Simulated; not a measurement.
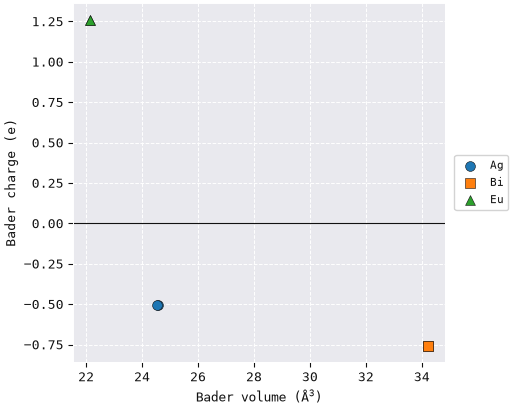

Write a caption with the findings.

Bader charges of the atoms (positive: electrons lost), against the volumes of their basins. System: EuAgBi, space group P6_3/mmc (No. 194), 6 atoms in the cell, a structure borrowed from another compound. DFT with PBE, PAW plane waves, spin-polarised, 5×5×2 k mesh, 420 eV cutoff, Gaussian smearing of 0.12 eV.

The Bader charges are Eu +1.26 e, Ag −0.50 e and Bi −0.76 e. Summed over the cell, Eu gives up most (2.5 e) and Bi takes most (1.5 e). Bi has the largest basins, 34.2 Å³ on average, and Eu the smallest, 22.1 Å³.

The structure was built from a prototype or by substitution, so it need not be a known phase. The cell is at 6 GPa in this functional. Spin-orbit coupling is left out, which matters for Bi and Eu.

Time and hardware: the run behind this (6 atoms in its input) took 2.1 min (wall time) on one thread (processor not recorded). The program was a development build.
